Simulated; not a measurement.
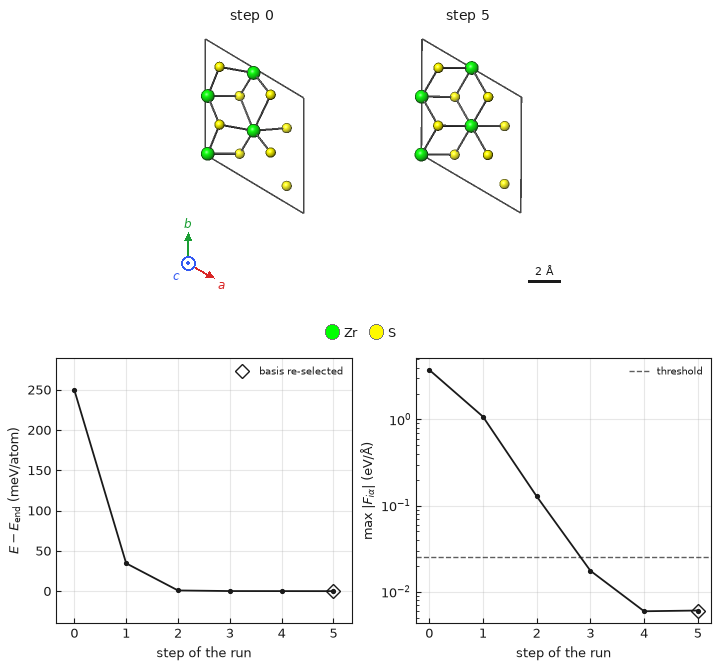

First and last geometry of a relaxation of a free-standing layer of ZrS₂ (a generated structure, set up in P1) (coarse preliminary run), with the history of the run. A ball-and-stick model of the 1 × 2 repeat of the cell, outlined in the plane, without the vacuum, seen along the c axis.

These are results of DFT PBE, scalar-relativistic, plane waves, PAW, not measurements. Settings: plane-wave cutoff 420 eV; k-point mesh 4 × 4 × 1; occupations gaussian; smearing width 0.1 eV; no spin polarisation; cell and atoms relaxed; force threshold 0.025 eV/Å; at most 60 steps.

**Did the run converge, and what did it change?**

It converged. After 4 accepted moves (5 points after the start) the energy has fallen by 250 meV per atom. The largest force component goes from 3.8 to 0.006 eV/Å. The SCF was repeated once at an unchanged geometry on a basis and grid sized afresh for the cell, which shifted the energy by less than 0.05 meV per atom at most. A Zr atom moves most relative to the cell and the layer's centre: 0.32 Å at 68° to the normal (−c side). Largest moves by element: Zr 0.32 Å, S 0.20 Å. In the plane the drawn cell goes a 7.315 → 7.370 Å (+0.8 %), b 7.384 → 7.400 Å (+0.2 %). Some distances before and after: Zr–Zr 3.274 → 3.684 Å, S–Zr 2.222 → 2.576 Å, S–Zr 2.878 → 2.577 Å, S–Zr 2.851 → 2.577 Å. Bond angles that change, for instance: S–Zr–S 164.5° → 180.0°, S–Zr–S 166.2° → 180.0°, S–Zr–S 101.6° → 88.2°. Cost: 2.5 min on 1 thread of Arm Neoverse V1, on a shared host, peak memory 0.67 GiB.

```tsv
step	E − E(0), meV/atom	largest force component, eV/Å	note
0	0.00	3.7748	
1	-215.22	1.0797	
2	-248.92	0.1281	
3	-249.67	0.0175	
4	-249.73	0.0059	
5	-249.78	0.0060	same geometry, new basis
```
